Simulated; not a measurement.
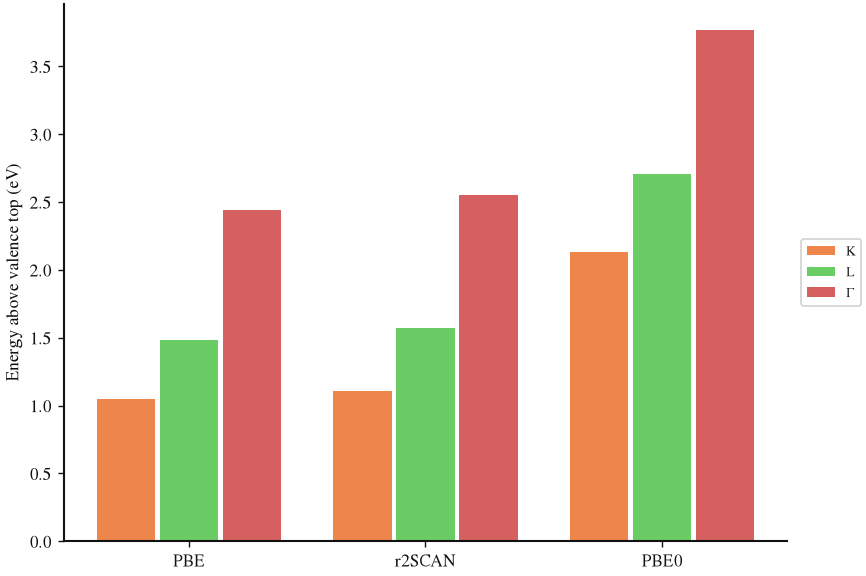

Lowest conduction level at each named k point, counted from the valence-band top at Γ, by several methods on one cell of MoWSe₄, space group P-6m2, 6 atoms in the cell, relaxed with r2SCAN+rVV10; a = 3.302 Å, c = 13.122 Å (hexagonal axes). All runs are without spin-orbit coupling and carry no moments. The smallest gap lies off these points.

| method | program | K (eV) | L (eV) | Γ (eV) |
| --- | --- | --- | --- | --- |
| PBE | unnamed code | 1.05 | 1.48 | 2.44 |
| r2SCAN | unnamed code | 1.11 | 1.57 | 2.55 |
| PBE0 | unnamed code | 2.13 | 2.71 | 3.77 |

One method is left out: HSE06. Predict its row. It was run as: HSE06, built-in PAW set, 6×6×2 k mesh, 420 eV cutoff, fixed occupations.

HSE06 screens off the long-range part of PBE0's exact exchange, so it lies between PBE and PBE0, here 0.66 eV under PBE0 at K. HSE06 gives 1.47 eV at K, 2.03 eV at L and 3.09 eV at Γ, which is +0.42 eV from PBE at K.

Does HSE06 shift these levels rigidly from PBE?

The shifts are +0.42 eV at K, +0.55 eV at L and +0.65 eV at Γ, and at points that aren't plotted +0.64 eV (A), +0.55 eV (M) and +0.43 eV (H): over the named points that both runs hold, a spread of 0.23 eV on a mean of 0.54 eV, so one shift doesn't describe them.

How do the methods rank at K?

From low to high: PBE 1.05, r2SCAN 1.11, HSE06 1.47, PBE0 2.13 eV.

Settings. PBE: built-in PAW set, 12×12×2 k mesh, 420 eV cutoff, Fermi-Dirac smearing of 0.02 eV. r2SCAN: built-in PAW set, 12×12×2 k mesh, 500 eV cutoff, fixed occupations. PBE0: built-in PAW set, 6×6×2 k mesh, 420 eV cutoff, fixed occupations.

Spin-orbit coupling is left out, which matters for W, Mo and Se. The cell was built by a generator and needn't be a form met in nature. r2SCAN, HSE06 and PBE0: the PAW data sets were made with another functional. LDA, GGA and most meta-GGA functionals understate gaps. HSE06 and PBE0: the k mesh is thin for exact exchange. Over all k points computed the smallest gap is 0.96 eV in PBE, 1.05 eV in r2SCAN, 1.42 eV in HSE06 and 2.07 eV in PBE0.

Wall-clock times with 6 atoms in the input: PBE band structure, 20 s; r2SCAN single point, 29 s; HSE06 single point, 5.1 min; PBE0 single point, 5.4 min. They ran on 4 threads of Intel Xeon at 2.5 GHz (Skylake/Cascade Lake). Launch command: `dft run input.yaml --threads 4 --pin off --max-ram 6451MiB --backend cpu --events-out ev --progress --plain --runs-dir out`. The times give a sense of scale, and aren't a controlled comparison. The hosts were shared, and the program was a development build.
